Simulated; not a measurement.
**Band-structure calculation of SnS**

The run: band-structure calculation of SnS (Fm-3m, 2 atoms in the cell). Method and program: DFT, r2SCAN with spin-orbit coupling, plane waves, PAW.

The structure was built on a prototype by a generator. The geometry comes from this level: r2SCAN (a point of a series of strains).

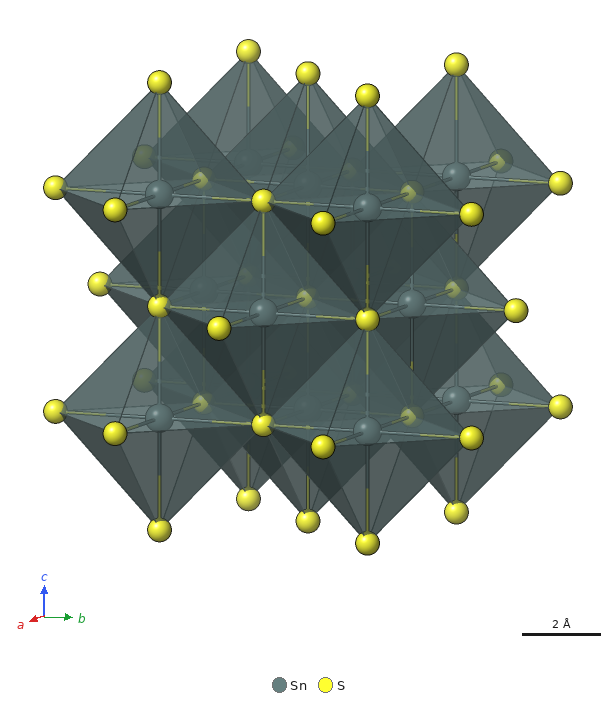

**Figure 1.** The structure (polyhedral view of the cell 4 times as large as that of the calculation, set on its symmetry axes, seen slightly off an axis; polyhedra are completed across the faces of the cell). An atom can appear more than once, as a periodic image.

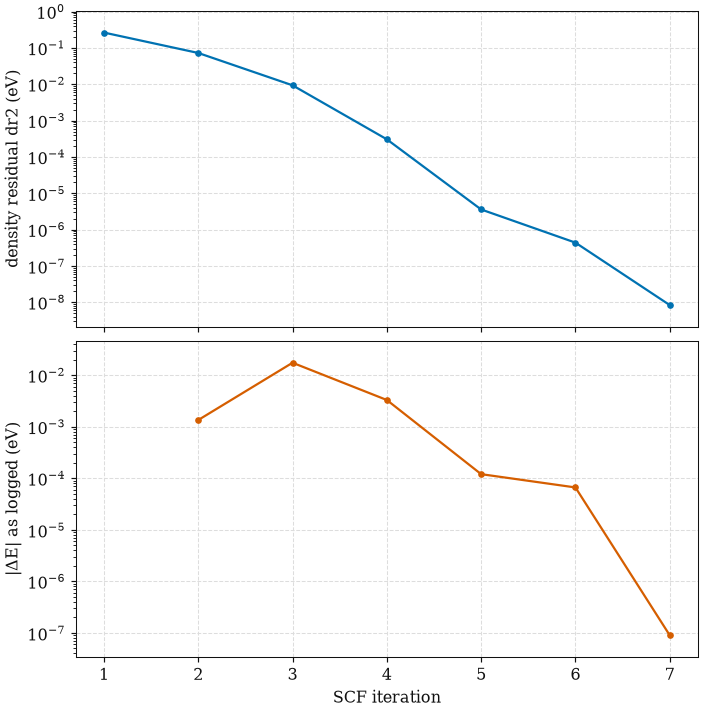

**Figure 2.** Convergence of the self-consistent field: density residual dr2 and size of the energy change against the SCF iteration. The residual falls at every step.

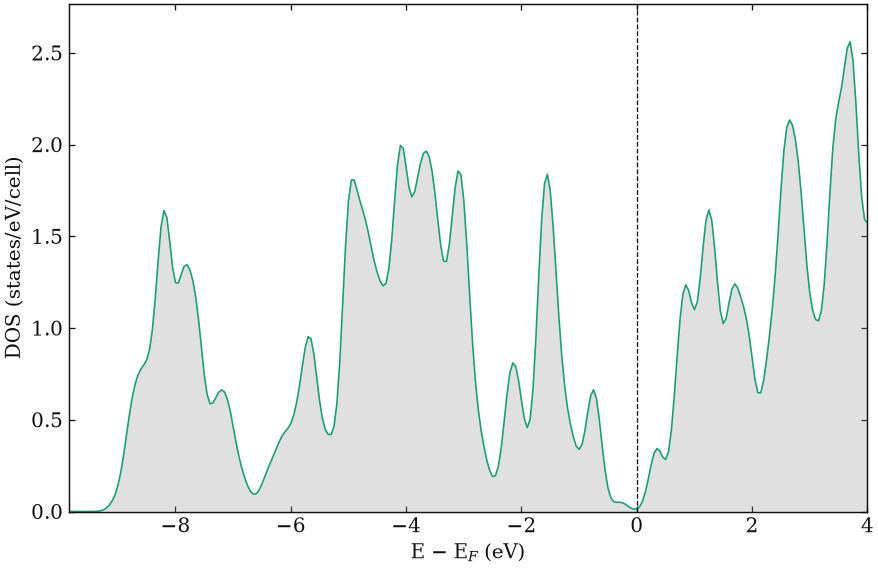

**Figure 3.** Density of states (the curve is built from the levels of the k mesh with Gaussians 0.3 eV wide, which also blur the band edges), with energies from the Fermi level. Small ripples come from the finite k-point mesh.

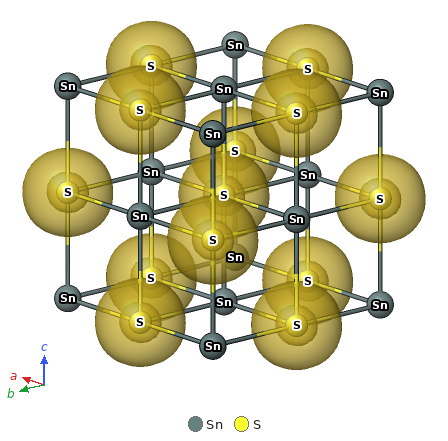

**Figure 4.** Isosurface of the ELF at 0.7 (yellow), seen at an oblique angle. Only the valence region is drawn (cores and ρ < 0.01 e/Å³ removed). Sticks mark near contacts. The outline is the cell set on symmetry axes. Profiles from the grid: Sn–S (2.90 Å): the ELF peaks at about 0.85 in the valence shell of S, 0.8 Å from its nucleus, and drops to about 0.30 between the two atoms. The fields are those of the smooth PAW valence density.

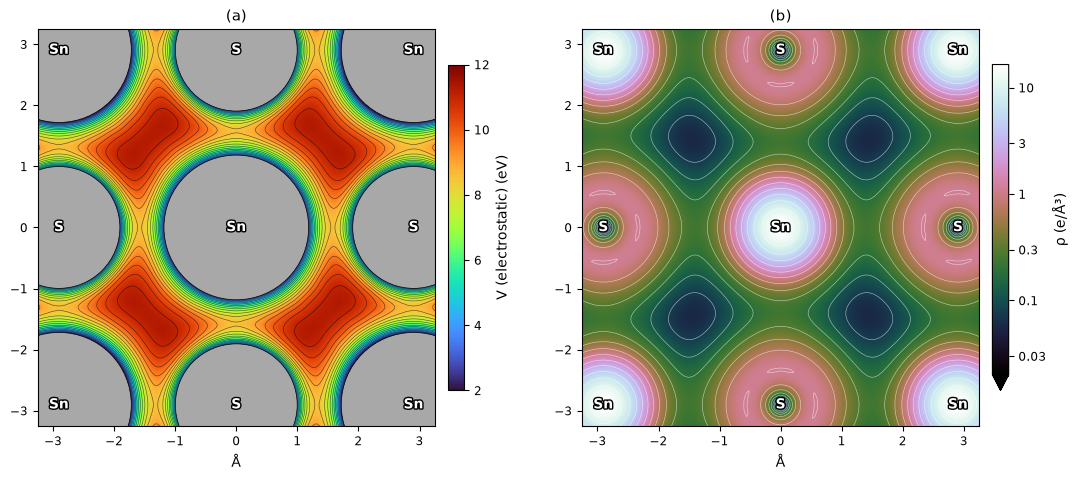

**Figure 5.** (a) electrostatic potential energy of an electron; (b) valence pseudo-density on the (010) plane of the conventional cell. Grey discs, where drawn, cover atomic cores. Atoms in the plane: Sn and S. Sn–S (2.90 Å): the density is about 0.24 e/Å³ at the midpoint. Away from the nuclei the density in this plane falls to 0.06 e/Å³ at its lowest. Outside the cores the potential energy rises away from the atoms and is highest about 1.7 Å from the nearest atoms; outside the discs it spans about 9 eV, and its zero is arbitrary.

The input and output of the run follow.

### The input
```yaml
crystal:
  lattice:
    - [0.0, 2.9035652204, 2.9035652204]
    - [2.9035652204, 0.0, 2.9035652204]
    - [2.9035652204, 2.9035652204, 0.0]
  atoms:
    - { symbol: Sn, position: [0.0, 0.0, 0.0] }
    - { symbol: S, position: [0.5, 0.5, 0.5] }
kpoints:
  mp_grid: { grid: [8, 8, 8] }
  band_path:
    path:
      - [0.0, 0.0, 0.0]
      - [0.5, 0.0, 0.5]
      - [0.625, 0.25, 0.625]
      - [0.375, 0.375, 0.75]
      - [0.5, 0.5, 0.5]
      - [0.5, 0.25, 0.75]
      - [0.5, 0.475, 0.525]
      - [-0.062419, -0.031331, 0.468831]
    npoints: 1
hamiltonian:
  xc: r2scan
scf:
  occupations: { method: fermi_dirac, width: 0.02 }
  n_extra_bands: 8
magnetization:
  noncollinear: true
  spin_orbit: true
output:
  forces: true
  stress: true
  eigenvalues: true
  write_density: true
  write_potential: true
  elf: true
  volumetric_format: npy
```

### What the program printed
```
scf.n_extra_bands = 8 over 20 filled bands (N_el = 20.0): the run solves 28 bands
Engine: dft, x86_64-unknown-linux-gnu
Pseudopotentials: kind: paw_fr
Pseudopotential: Sn, paw_fr, valence charge 14, recommended cutoff 500 eV (meta_gga), Sn.paw#standard-fr
Pseudopotential: S, paw_fr, valence charge 6, recommended cutoff 500 eV (meta_gga), S.paw#standard-fr
Functional definition: r2SCAN
  parameter k0 = 0.174
  parameter k1 = 0.065
  parameter a1 = 4.9479
  exchange = r2scan_x(k0 = k0, k1 = k1, a1 = a1)
  correlation = r2scan_c
non-collinear run that drives no moment, with spin-orbit: no starting moment large enough to seed its density (crystal.atoms[].spin), no starting occupations that ask for one, no magnetisation constraint and no magnetic field, so the semilocal B_xc is pinned to zero
Crystal: 2 atoms, lattice volume = 48.958 Å³
Basis set: ecut = 500 eV, 1243 PW (Γ), exchange–correlation on 120×120×120 points (64 copies of the dense FFT grid, shifted against one another)
Bands: 28, of which v1, the nominal top of the filled ones, is band 20 counted from 1 (19 counted from 0)
Symmetry: 48 space group operations + 48 with time reversal
Magnetic group: BNS 225.117 (UNI 1619), of the structure as read, at distance tolerance 3.7e-5 Å
k-points: 29 of 512
Projection manifold: j_resolved (fully-relativistic pseudo-atomic orbitals)
Non-local potential: Sn, projectors of the file, l = 0: 2, l = 1: 4, l = 2: 4, l = 3: 4
Non-local potential: S, projectors of the file, l = 0: 2, l = 1: 4, l = 2: 4
PAW form: soft (Blöchl's): semilocal exchange-correlation on the pseudo side does not see the compensation charge
PAW frozen core: Sn, regenerated for the run's functional (the file was generated under x = pbe(κ = 0.804, μ = 0.2195149727645171), c = pbe(β = 0.06672455060314922))
PAW frozen core: S, regenerated for the run's functional (the file was generated under x = pbe(κ = 0.804, μ = 0.2195149727645171), c = pbe(β = 0.06672455060314922))
PAW one-centre angular grid: Sn, 590 points (default); XC on 273 of its mesh's 2787 points in the sphere
PAW one-centre angular grid: S, 302 points (default); XC on 160 Gauss nodes
Initial density: superposition of atomic densities (chi_scale 0.1, normalization cell, long waves kept (reshape's long-wave potential 0.00 eV rms))
Initial wavefunctions: pseudopotential atomic-orbital guess
Functional: x = r2scan, c = r2scan; τ floored in thin density (d = 2e-4 eV/Å³)
iter 1 solved again at ethr=1.34e-3 eV; its pass at ethr=3.10e-3 eV (dr2=2.68e-1 eV) is discarded
SCF iter   1: F=—  HF=-6934.700398 eV  |F-HF|=—  |Δ(HF+E_count)|=         —  Δρ=2.04e-2  dr2=2.66e-1  dr2_τ=1.51e-3  dr2_m=0.00e0 (ungated)  ethr=1.34e-3  |M|=0.00e0 ∫|m|=0.00e0 μB  |m|>n=0.0e0 m-floor=0.0e0 τ_xc=0.0e0  β_m=0.30  ⟨swp⟩=1.2  Hψ=2899  notcnv=0
preconditioner: auto → none  [insulator: Δε(μ)=0.534 eV  Ē_g=18.486 eV  σ=0.020 eV  W_gap=1.00  n_scr=14 (ndim 8)  ℏωp=23.7 eV  f_vac=0.000  D(μ)=0.00/eV (n_scr^D=0)  ε∞_Penn≈2.6]
SCF iter   2: F=—  HF=-6934.701761 eV  |F-HF|=—  |Δ(HF+E_count)|=   1.36e-3  Δρ=1.28e-2  dr2=7.30e-2  dr2_τ=5.17e-4  dr2_m=0.00e0 (ungated)  ethr=1.33e-3  |M|=0.00e0 ∫|m|=0.00e0 μB  |m|>n=0.0e0 m-floor=0.0e0 τ_xc=0.0e0  β_m=0.44  ⟨swp⟩=2.4  Hψ=611  notcnv=0
SCF iter   3: F=—  HF=-6934.719393 eV  |F-HF|=—  |Δ(HF+E_count)|=   1.76e-2  Δρ=4.70e-3  dr2=9.40e-3  dr2_τ=8.73e-5  dr2_m=0.00e0 (ungated)  ethr=3.65e-4  |M|=0.00e0 ∫|m|=0.00e0 μB  |m|>n=0.0e0 m-floor=0.0e0 τ_xc=0.0e0  β_m=0.52  ⟨swp⟩=3.1  Hψ=814  notcnv=0
SCF iter   4: F=—  HF=-6934.722719 eV  |F-HF|=—  |Δ(HF+E_count)|=   3.33e-3  Δρ=9.00e-4  dr2=3.07e-4  dr2_τ=3.63e-6  dr2_m=0.00e0 (ungated)  ethr=4.70e-5  |M|=0.00e0 ∫|m|=0.00e0 μB  |m|>n=0.0e0 m-floor=0.0e0 τ_xc=0.0e0  β_m=0.56  ⟨swp⟩=2.0  Hψ=616  notcnv=0
SCF iter   5: F=—  HF=-6934.722840 eV  |F-HF|=—  |Δ(HF+E_count)|=   1.21e-4  Δρ=1.24e-4  dr2=3.60e-6  dr2_τ=6.57e-8  dr2_m=0.00e0 (ungated)  ethr=1.54e-6  |M|=0.00e0 ∫|m|=0.00e0 μB  |m|>n=0.0e0 m-floor=0.0e0 τ_xc=0.0e0  β_m=0.78  ⟨swp⟩=2.2  Hψ=524  notcnv=0
SCF iter   6: F=—  HF=-6934.722774 eV  |F-HF|=—  |Δ(HF+E_count)|=   6.68e-5  Δρ=2.42e-5  dr2=4.40e-7  dr2_τ=5.42e-9  dr2_m=0.00e0 (ungated)  ethr=1.80e-8  |M|=0.00e0 ∫|m|=0.00e0 μB  |m|>n=0.0e0 m-floor=0.0e0 τ_xc=0.0e0  β_m=0.76  ⟨swp⟩=3.0  Hψ=701  notcnv=0
SCF iter   7: F=-6934.722773 eV  HF=-6934.722773 eV  |F-HF|=2.60e-9  |Δ(HF+E_count)|=   9.02e-8  Δρ=4.02e-6  dr2=8.42e-9  dr2_τ=1.01e-10  dr2_m=0.00e0 (ungated)  ethr=5.00e-10  |M|=0.00e0 ∫|m|=0.00e0 μB  |m|>n=0.0e0 m-floor=0.0e0 τ_xc=0.0e0  ⟨swp⟩=10.5  Hψ=3004  notcnv=0
SCF 1 converged in 7 iterations: F = -6934.722773 eV  dr2 = 8.42e-9
  greatest PAW one-centre occupation: 0.992 electrons in one spin orbital (limit 2), on the Sn atom at site 0 (counted from 0), in its partial waves of l = 2
NSCF: frozen V_eff on 8 k-points
SCF converged after 7 iterations
Magnetization: |M| = 0.0000 μB,  M = (+0.0000, +0.0000, +0.0000) μB
Absolute magnetization: 0.0000 μB (∫|m|)
  site 0: m = (+0.0000, +0.0000, +0.0000) μB, |m| = 0.0000 μB  (R = 1.20 Å)
  site 1: m = (+0.0000, +0.0000, +0.0000) μB, |m| = 0.0000 μB  (R = 1.20 Å)
Free energy (F): -6934.722773 eV
Harris-Foulkes:  -6934.722773 eV  (|F-HF|=2.60e-9)
Internal energy: -6934.722773 eV  (E = F + TS)
E sigma→0 (E₀):  -6934.722773 eV
Fermi energy:    9.010834 eV
--- Per-component energies (eV) ---
  E_band       = -113.644752
  E_kinetic    = 290.625240
  E_local      = -1058.876236  (includes V_loc(G=0)·N_el)
  E_nonlocal   = -4.963107
  E_hartree    = 604.814804
  E_xc         = -467.735781
  E_vxc        = -199.839489  (∫ρ·V_xc dr)
  E_paw        = -4753.456543  (= ΣΔE_a)
  E_vpaw       = -361.228332  (= ΣTr[D̂ρ^β])
  E_aug_tail   = 0.000001  (compensation charges beyond the density's cutoff)
  E_vtau       = 11.005808  (kinetic-family band-sum trace: ∫τ·v_τ [+ j·A + Jᵃ·Aᵃ] dr)
  E_ewald      = -1545.767500
  E_core_change = 0.636348  (= ΣΔE_core)
  E_smearing   = -0.000000  (= −TS)
  E_closure    = 0.000000  (closes the sum)
  Σ components = -6934.722773   (vs F -6934.722773, Δ=0.00e0)
--- Forces (eV/Å), atoms counted from 1 ---
  atom   1  Sn    -0.00000000     0.00000000     0.00000000
  atom   2  S      0.00000000     0.00000000    -0.00000000
  max |Σ_I F_I| component: 1.31e-31 eV/Å
--- Stress (GPa, compression-positive) ---
       -0.088759       0.000000      -0.000000
       -0.000000      -0.088759       0.000000
        0.000000      -0.000000      -0.088759
  P = ⅓ Tr σ = -0.0888 GPa (-0.888 kbar)
--- Band table (eV; the first three rows and the last of 29) ---
  k-point 0: bands = ["-14.4859", "-14.4859", "-14.4859", "-14.4859", "-13.4511", "-13.4511", "-13.4451", "-13.4451", "-13.4451", "-13.4451", "-6.1501", "-6.1501", "3.7538", "3.7538", "5.6128", "5.6128", "5.7718", "5.7718", "5.7718", "5.7718", "13.1020", "13.1020", "13.8969", "13.8969", "13.8969", "13.8969", "14.8402", "14.8402"]
  k-point 1: bands = ["-14.4861", "-14.4861", "-14.4847", "-14.4847", "-13.4497", "-13.4497", "-13.4462", "-13.4462", "-13.4438", "-13.4438", "-6.0217", "-6.0217", "2.9029", "2.9029", "5.6853", "5.6853", "5.7901", "5.7901", "6.4623", "6.4623", "12.2353", "12.2353", "12.7878", "12.7878", "12.9187", "12.9187", "15.0324", "15.0324"]
  k-point 2: bands = ["-14.4864", "-14.4864", "-14.4819", "-14.4819", "-13.4508", "-13.4508", "-13.4443", "-13.4443", "-13.4405", "-13.4405", "-5.6731", "-5.6731", "1.5628", "1.5628", "5.7670", "5.7670", "5.8492", "5.8492", "7.4829", "7.4829", "10.9103", "10.9103", "11.3570", "11.3570", "11.5845", "11.5845", "15.3726", "15.3726"]
  k-point 28: bands = ["-14.4857", "-14.4857", "-14.4809", "-14.4809", "-13.4583", "-13.4583", "-13.4409", "-13.4409", "-13.4346", "-13.4346", "-4.6381", "-4.6381", "1.3857", "1.3857", "3.2003", "3.2003", "3.2737", "3.2737", "7.4012", "7.4012", "10.4530", "10.4530", "13.2602", "13.2602", "13.3389", "13.3389", "16.5070", "16.5070"]
```

### File rho_z.tsv
```
# z_ang	rho[e/angstrom^3]	m_x[e/angstrom^3]	m_y[e/angstrom^3]	m_z[e/angstrom^3]	m_norm[e/angstrom^3]
# format = dft-planar-average/11
# lattice	0.000000000	2.903565220	2.903565220
# lattice	2.903565220	0.000000000	2.903565220
# lattice	2.903565220	2.903565220	0.000000000
# sites	2
# site	50	0.000000000	0.000000000	0.000000000
# site	16	2.903565220	2.903565220	2.903565220
0.000000	9.030758e-1	0.000000e0	0.000000e0	0.000000e0	0.000000e0
0.136875	8.617586e-1	0.000000e0	0.000000e0	0.000000e0	0.000000e0
0.273751	7.524324e-1	0.000000e0	0.000000e0	0.000000e0	0.000000e0
0.410626	6.104109e-1	0.000000e0	0.000000e0	0.000000e0	0.000000e0
0.547502	4.730902e-1	0.000000e0	0.000000e0	0.000000e0	0.000000e0
0.684377	3.651067e-1	0.000000e0	0.000000e0	0.000000e0	0.000000e0
0.821252	2.947998e-1	0.000000e0	0.000000e0	0.000000e0	0.000000e0
0.958128	2.590310e-1	0.000000e0	0.000000e0	0.000000e0	0.000000e0
1.095003	2.493658e-1	0.000000e0	0.000000e0	0.000000e0	0.000000e0
1.231878	2.559219e-1	0.000000e0	0.000000e0	0.000000e0	0.000000e0
1.368754	2.691847e-1	0.000000e0	0.000000e0	0.000000e0	0.000000e0
1.505629	2.813243e-1	0.000000e0	0.000000e0	0.000000e0	0.000000e0
1.642505	2.877539e-1	0.000000e0	0.000000e0	0.000000e0	0.000000e0
1.779380	2.881537e-1	0.000000e0	0.000000e0	0.000000e0	0.000000e0
1.916255	2.856782e-1	0.000000e0	0.000000e0	0.000000e0	0.000000e0
2.053131	2.842719e-1	0.000000e0	0.000000e0	0.000000e0	0.000000e0
2.190006	2.856782e-1	0.000000e0	0.000000e0	0.000000e0	0.000000e0
2.326881	2.881537e-1	0.000000e0	0.000000e0	0.000000e0	0.000000e0
2.463757	2.877539e-1	0.000000e0	0.000000e0	0.000000e0	0.000000e0
2.600632	2.813243e-1	0.000000e0	0.000000e0	0.000000e0	0.000000e0
2.737508	2.691847e-1	0.000000e0	0.000000e0	0.000000e0	0.000000e0
2.874383	2.559219e-1	0.000000e0	0.000000e0	0.000000e0	0.000000e0
3.011258	2.493658e-1	0.000000e0	0.000000e0	0.000000e0	0.000000e0
3.148134	2.590310e-1	0.000000e0	0.000000e0	0.000000e0	0.000000e0
3.285009	2.947998e-1	0.000000e0	0.000000e0	0.000000e0	0.000000e0
3.421884	3.651067e-1	0.000000e0	0.000000e0	0.000000e0	0.000000e0
3.558760	4.730902e-1	0.000000e0	0.000000e0	0.000000e0	0.000000e0
3.695635	6.104109e-1	0.000000e0	0.000000e0	0.000000e0	0.000000e0
3.832511	7.524324e-1	0.000000e0	0.000000e0	0.000000e0	0.000000e0
3.969386	8.617586e-1	0.000000e0	0.000000e0	0.000000e0	0.000000e0
```

### File v_z.tsv
```
# z_ang	v_es[eV]	v_tot[eV]	b_x[eV]	b_y[eV]	b_z[eV]
# format = dft-planar-average/11
# xc	r2scan
# density_cutoff_ev	2000
# datasets	Sn=:simpson_from_first_knot:soft:shift=0	S=:simpson_from_first_knot:soft:shift=0
# lattice	0.000000000	2.903565220	2.903565220
# lattice	2.903565220	0.000000000	2.903565220
# lattice	2.903565220	2.903565220	0.000000000
# sites	2
# site	50	0.000000000	0.000000000	0.000000000
# site	16	2.903565220	2.903565220	2.903565220
0.000000	7.781728e0	-4.025017e0	0.000000e0	0.000000e0	0.000000e0
0.136875	7.623000e0	-4.108158e0	0.000000e0	0.000000e0	0.000000e0
0.273751	7.201286e0	-4.308218e0	0.000000e0	0.000000e0	0.000000e0
0.410626	6.660852e0	-4.508939e0	0.000000e0	0.000000e0	0.000000e0
0.547502	6.185627e0	-4.603357e0	0.000000e0	0.000000e0	0.000000e0
0.684377	5.933644e0	-4.519751e0	0.000000e0	0.000000e0	0.000000e0
0.821252	5.974986e0	-4.208049e0	0.000000e0	0.000000e0	0.000000e0
0.958128	6.227960e0	-3.785780e0	0.000000e0	0.000000e0	0.000000e0
1.095003	6.439867e0	-3.564765e0	0.000000e0	0.000000e0	0.000000e0
1.231878	6.366412e0	-3.720139e0	0.000000e0	0.000000e0	0.000000e0
1.368754	5.965119e0	-4.193813e0	0.000000e0	0.000000e0	0.000000e0
1.505629	5.435682e0	-4.764269e0	0.000000e0	0.000000e0	0.000000e0
1.642505	5.019282e0	-5.221002e0	0.000000e0	0.000000e0	0.000000e0
1.779380	4.779639e0	-5.553699e0	0.000000e0	0.000000e0	0.000000e0
1.916255	4.668542e0	-5.763472e0	0.000000e0	0.000000e0	0.000000e0
2.053131	4.636973e0	-5.828691e0	0.000000e0	0.000000e0	0.000000e0
2.190006	4.668542e0	-5.763472e0	0.000000e0	0.000000e0	0.000000e0
2.326881	4.779639e0	-5.553699e0	0.000000e0	0.000000e0	0.000000e0
2.463757	5.019282e0	-5.221002e0	0.000000e0	0.000000e0	0.000000e0
2.600632	5.435682e0	-4.764269e0	0.000000e0	0.000000e0	0.000000e0
2.737508	5.965119e0	-4.193813e0	0.000000e0	0.000000e0	0.000000e0
2.874383	6.366412e0	-3.720139e0	0.000000e0	0.000000e0	0.000000e0
3.011258	6.439867e0	-3.564765e0	0.000000e0	0.000000e0	0.000000e0
3.148134	6.227960e0	-3.785780e0	0.000000e0	0.000000e0	0.000000e0
3.285009	5.974986e0	-4.208049e0	0.000000e0	0.000000e0	0.000000e0
3.421884	5.933644e0	-4.519751e0	0.000000e0	0.000000e0	0.000000e0
3.558760	6.185627e0	-4.603357e0	0.000000e0	0.000000e0	0.000000e0
3.695635	6.660852e0	-4.508939e0	0.000000e0	0.000000e0	0.000000e0
3.832511	7.201286e0	-4.308218e0	0.000000e0	0.000000e0	0.000000e0
3.969386	7.623000e0	-4.108158e0	0.000000e0	0.000000e0	0.000000e0
```

### Key numbers

```tsv
quantity	value
outcome	converged
space group (tolerance 0.01 Å)	Fm-3m (225)
electrons treated	20
free energy	−6934.7228 eV
Fermi energy	9.011 eV
band gap	0.16 eV
net moment of the cell	0.00 μB
integrated absolute moment	0.00 μB
pressure	−0.09 GPa
largest force (length of the vector)	under 0.001 eV/Å
hardware	1 × NVIDIA H100 80GB HBM3, 2 threads of AMD EPYC (Zen 3), 1656 GiB of memory available, shared host
wall time	32 s (CPU time 47 s)
peak memory	1.2 GiB
```
